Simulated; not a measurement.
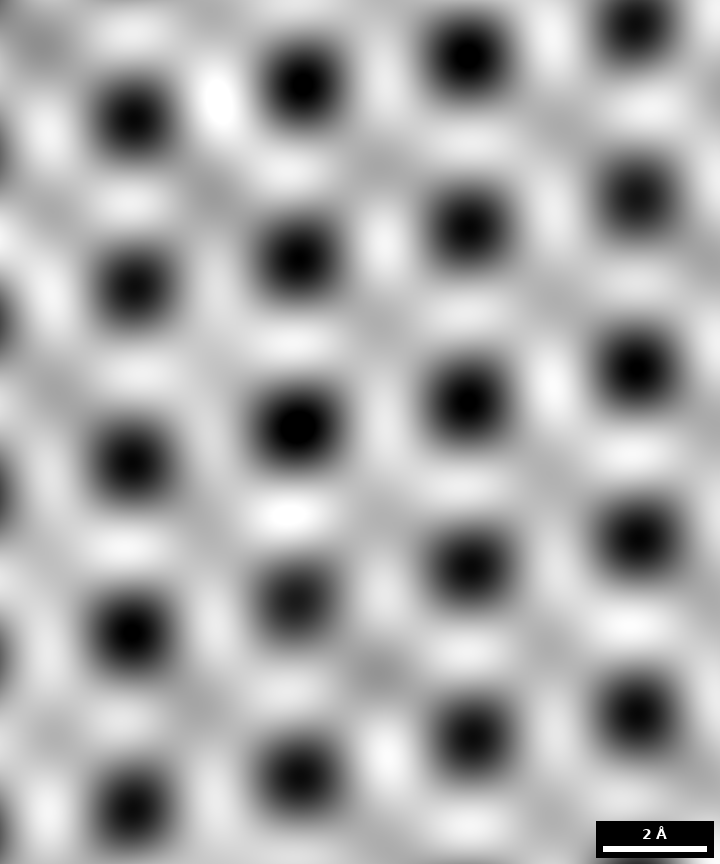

Phase-contrast TEM-like image of BaF₂ (I4/mmm, No. 139). Simulated in the weak-phase-object approximation with neutral-atom potentials: 300 kV, Cs = 1.00 mm, defocus −532 Å (negative is underfocus), defocus spread 40 Å, aperture 0.51 1/Å. The speckle of an amorphous layer was added. Model: coordinates from a relaxation at fixed volume with the program, DFT PBEsol, scalar-relativistic, plane waves, PAW; the starting structure was generated, so it need not be a known form of this composition.

```
CELL_PARAMETERS angstrom
3.62807 0.00000 0.00000
0.00000 3.62807 0.00000
0.00000 0.00000 7.71169
ATOMIC_POSITIONS crystal
Ba 0.00000 0.00000 0.00000
F 0.00000 0.00000 0.34099
F 0.50000 0.50000 0.15901
Ba 0.50000 0.50000 0.50000
F 0.50000 0.50000 0.84099
F 0.00000 0.00000 0.65901
```

**Along which zone axis is the crystal seen: [211], [111], [201] or [110]? (Directions equivalent by symmetry count as one.)**

[111]. The projected cells are 1.38 × 3.30 Å, 97° for [211]; 3.34 × 3.34 Å, 100° for [111]; 2.24 × 2.24 Å, 108° for [201]; 2.57 × 3.86 Å, 90° for [110], and the image repeats as the [111] one does.

Time and hardware: the PBEsol fixed-volume relaxation behind this (3 atoms in its input) took 29 s of wall time on 4 threads (processor not recorded). The program was a development build.
